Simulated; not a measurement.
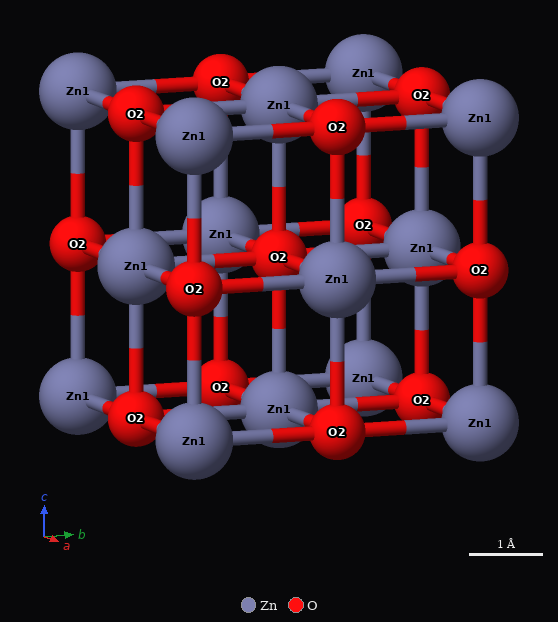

Fig. 1: The structure as given in the input (ball-and-stick view of the cell 4 times as large as that of the calculation, set on its symmetry axes, seen slightly off an axis; atoms are numbered from 1 in the order of the input). Near neighbours in the crystal (not all of them lie inside the picture): Zn has 6 O at 2.13 Å; O has 6 Zn at 2.13 Å.

## ZnO: single-point calculation

- system: ZnO (Fm-3m, 2 atoms in the cell)
- method: DFT, r2SCAN, plane waves, PAW

The structure was built on a prototype by a generator. The geometry comes from this level: r2SCAN.

Input file:
```yaml
crystal:
  lattice:
    - [0.0, 2.1337703963, 2.1337703963]
    - [2.1337703963, 0.0, 2.1337703963]
    - [2.1337703963, 2.1337703963, 0.0]
  atoms:
    - { symbol: Zn, position: [0.0, 0.0, 0.0] }
    - { symbol: O, position: [0.5, 0.5, 0.5] }
kpoints:
  mp_grid: { grid: [8, 8, 8] }
hamiltonian:
  xc: r2scan
scf:
  occupations: { method: fixed }
  n_extra_bands: 4
  max_iter: 87
output:
  forces: true
  stress: true
  eigenvalues: true
total_charge: -0.05
```

Hardware: 4 threads of Arm Neoverse V1, 24 GiB of memory available, shared host.

Launch command:
```bash
dft run input.yaml --threads 4 --pin off --max-ram 3686MiB --backend cpu --events-out ev --progress --plain --runs-dir out
```

The program's output:
```
Error: inconsistent input (total_charge, scf.occupations.method): -0.05 gives a fractional electron count (18.050) which fixed/explicit occupations and the σ = 0 step fill (a smearing width below the step floor) cannot realise — use a smearing method with a finite width, such as fermi_dirac, or give a charge that leaves a whole count
```

What the run reported:

| quantity | value |
| --- | --- |
| outcome | refused by the program |
| space group (tolerance 0.01 Å) | Fm-3m (225) |

Some settings of this run were drawn to be unusual or wrong. The program refused the input: “inconsistent input (total_charge, scf.occupations.method): -0.05 gives a fractional electron count (18.050) which fixed/explicit occupations and the σ = 0 step fill (a smearing width below the step floor) cannot realise — use a smearing method with a finite width, such as fermi_dirac, or give a charge that leaves a whole count”

The run behind this (2 atoms in its input) lasted 0.11 s of wall time on 4 threads of Arm Neoverse V1. The machine was shared, and the program was a development build.
